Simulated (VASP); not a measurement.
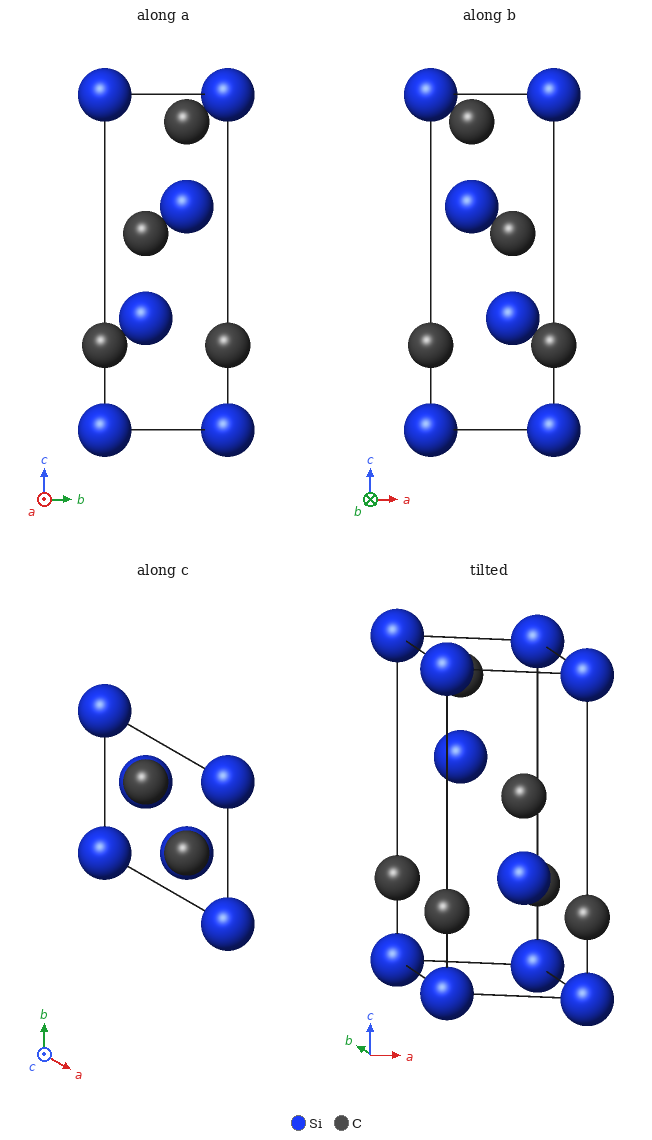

The image is a spheres-only drawing of a crystal, viewed along the a axis, along the b axis, along the c axis and slightly off an axis. The lines enclose the conventional unit cell; boundary atoms appear with their images.

Lattice parameters: a = 3.0802 Å, b = 3.0802 Å, c = 7.2621 Å, α = 90.000°, β = 90.000°, γ = 120.000°.

Question: Write down what is shown as a CIF in P1 with every atom of the cell, with free fractional coordinates to two decimals.

Answer:
```cif
data_structure
_symmetry_space_group_name_H-M 'P 1'
_symmetry_Int_Tables_number 1
_cell_length_a 3.0802
_cell_length_b 3.0802
_cell_length_c 7.2621
_cell_angle_alpha 90.000
_cell_angle_beta 90.000
_cell_angle_gamma 120.000
_cell_volume 59.67
loop_
_atom_site_label
_atom_site_type_symbol
_atom_site_fract_x
_atom_site_fract_y
_atom_site_fract_z
_atom_site_occupancy
Si1 Si 0.3333 0.6667 0.67 1
C1 C 0.3333 0.6667 0.92 1
Si2 Si 0.00 0.00 0.00 1
C2 C 0.00 0.00 0.25 1
Si3 Si 0.6667 0.3333 0.33 1
C3 C 0.6667 0.3333 0.58 1
```

It goes back to a structure type filled with these elements by a generator (whether the compound takes this form wasn't checked). The cell was then strained or its atoms displaced on purpose. A calculation with VASP used it as input.

At this level of theory the cell isn't at rest (compressed, at 13 GPa), so its distances can differ from those at equilibrium, the more so the softer the solid.

The PBE single point behind this (2 atoms in its input) took 7.1 s of wall time on one MPI rank of Intel Xeon 6975P-C. Command: `mpirun -np 1 vasp_std`. The host was shared, so the time is rough.
